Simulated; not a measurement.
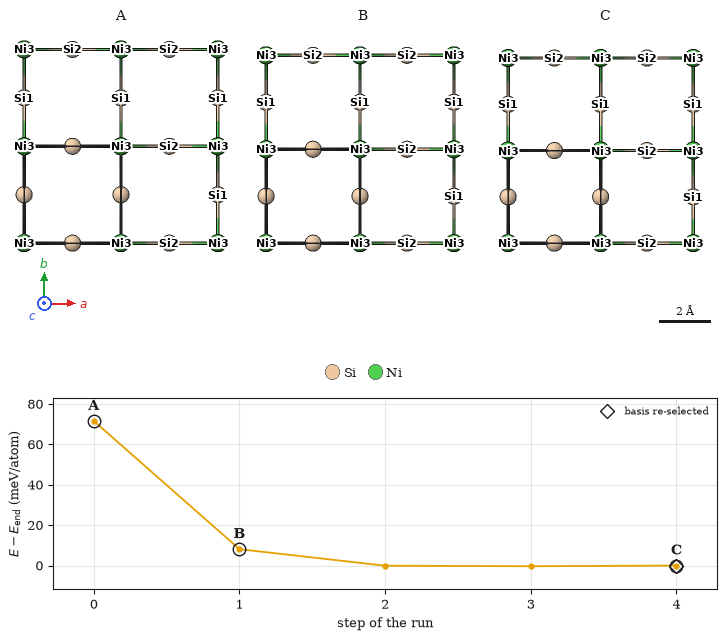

Frames of a relaxation of crystalline Si$_{2}$Ni (a generated structure, set up in P4/mmm) (coarse preliminary run), marked on the history of the run. Style: ball-and-stick. Shown: the cell of the calculation, repeated 2 × 2 × 1 with one cell outlined, along the c axis.

Theory: DFT PBE, scalar-relativistic, plane waves, PAW. Settings: plane-wave cutoff 420 eV; k-point mesh 4 × 4 × 6; occupations gaussian; smearing width 0.1 eV; collinear spin; cell and atoms relaxed; force threshold 0.04 eV/Å; at most 70 steps.

**What happens along the run?**

No atom moves by more than 0.005 Å relative to the cell. The drawn cell changes as follows: a = b 3.827 → 3.657 Å (−4.4 %), c 3.188 → 3.101 Å (−2.7 %); the volume changes by −11.2 %. Near-neighbour distances that change, for instance: Si1–Ni3 2.490 → 2.397 Å. The space group stays P4/mmm (No. 123). Over 3 accepted moves (4 points after the start) the energy falls by 71.6 meV per atom. All forces vanish by symmetry, so only the cell relaxes. Pressure: −11.84 GPa at the start and 0.00 GPa at the end. The SCF was repeated once at an unchanged geometry on a basis and grid sized afresh for the cell, which shifted the energy by 0.3 meV per atom at most. The program noted that the starting moments weren't kept. The run took 37 s on 1 thread of Intel(R) Xeon(R) Processor @ 2.50GHz (Skylake/Cascade Lake), with other jobs on the host, peak memory 0.36 GiB. Energy changes below include the shifts from bases selected anew. From step 0 to 1: volume −7.4 %, energy −63.5 meV per atom. From step 1 to 4: volume −4.0 %, energy −8.1 meV per atom.

Limits of the set-up: the k-point mesh may be coarse for a cell with partly filled bands.
